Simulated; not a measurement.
# BaLaCo2O6: what the fields show

```xyz
20
Lattice="-3.8439 3.8439 3.7318 3.8439 -3.8439 3.7318 3.8439 3.8439 -3.7318" Properties=species:S:1:pos:R:3 pbc="T T T"
Ba    0.0000    0.0000    0.0000
Ba    0.0000    0.0000    3.7318
La    0.0000    3.8439    0.0000
La    3.8439    0.0000    0.0000
Co    1.9219    1.9219    1.8659
Co    1.9219    1.9219   -1.8659
Co    1.9219   -1.9219    1.8659
Co   -1.9219    1.9219    1.8659
O     1.9219    1.9219    0.0000
O     1.9219    1.9219    3.7318
O    -1.9219    1.9219    3.7318
O     1.9219   -1.9219    3.7318
O     0.0000    2.0508    1.8659
O     3.8439   -1.7931    1.8659
O     0.0000    5.6370    1.8659
O     3.8439    1.7931    1.8659
O     2.0508    0.0000    1.8659
O    -1.7931    3.8439    1.8659
O     1.7931    3.8439    1.8659
O     5.6370    0.0000    1.8659
```

Space group P4/mmm; a generated structure, not necessarily the stable one; computed without spin polarisation.

Method: DFT PBEsol, scalar-relativistic, plane waves, PAW.

Core electrons are frozen (PAW), and the valence fields are smoothed inside the atomic spheres.

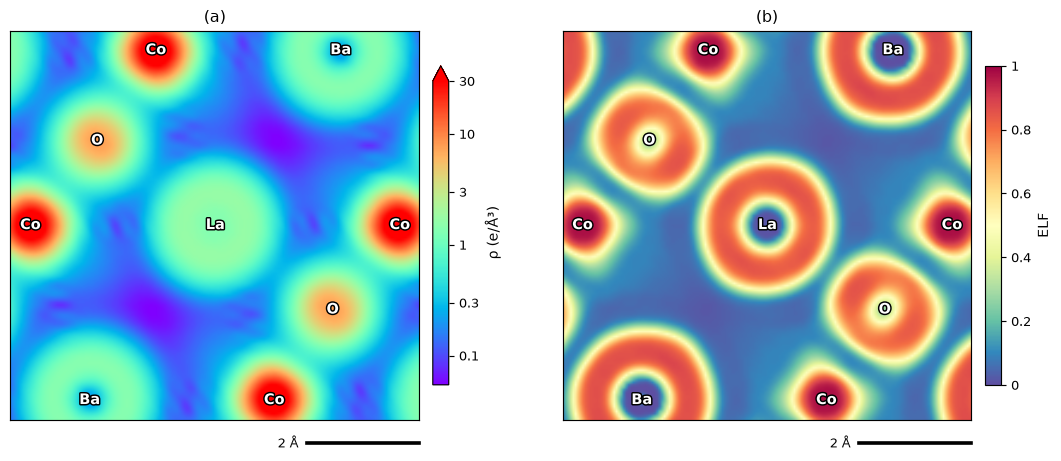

Figure 1. (a) valence charge density (pseudo); (b) electron localisation function on the (100) plane of the calculation cell.

Question: What does the map show?

Answer: The plane passes through Ba, La, Co and O nuclei. La–O (2.59 Å): ρ at the midpoint is about 0.32 e/Å³; the ELF is about 0.20 at the midpoint: no localised pair shows between them. Co–O (1.93 Å): the density is about 0.69 e/Å³ at the midpoint; the ELF peaks at about 0.75 in the valence shell of O, 0.6 Å from its nucleus, and is about 0.20 at the midpoint (no shared electron pair shows on this line). Between the atoms the lowest density in this plane is 0.05 e/Å³. The features right at Ba, La and Co lie inside the PAW spheres, where the map follows smoothed inner orbitals and isn't to be read closely.

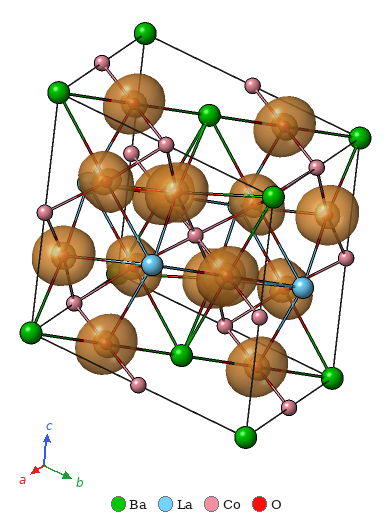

Figure 2. Isosurface of the electron localisation function at 0.7 (orange), seen slightly off an axis. Core shells and regions of very low density are left out. Sticks mark near contacts.

Question: Identify the bonds, lone pairs and shells in this picture.

Answer: At this value the surface marks out twelve regions wrapped around O (the valence shell of each), counted in one cell of 20 atoms. Regions shared between cells count once.


Co–O (1.87 Å): the ELF peaks at about 0.75 in the valence shell of O, 0.6 Å from its nucleus, and is about 0.20 at the midpoint (no localised pair shows between them).

Question: Does the calculation make it a metal, or give it a gap?

Answer: It has no gap at the Fermi level in this calculation; for some compounds with open d or f shells that is a failure of the functional, or of the magnetic order tried, and not a property.

The PBEsol cell relaxation behind this (20 atoms in its input) took 1.8 min (wall time) on 4 threads of Intel Xeon Platinum 8259CL (Skylake/Cascade Lake), with a peak memory of 1.7 GiB. Command: `dft run input.yaml --threads 4 --pin off --max-ram 10240MiB --backend cpu --events-out ev --progress --plain --runs-dir out`. The host was shared, so the time is rough. The program was a development build.
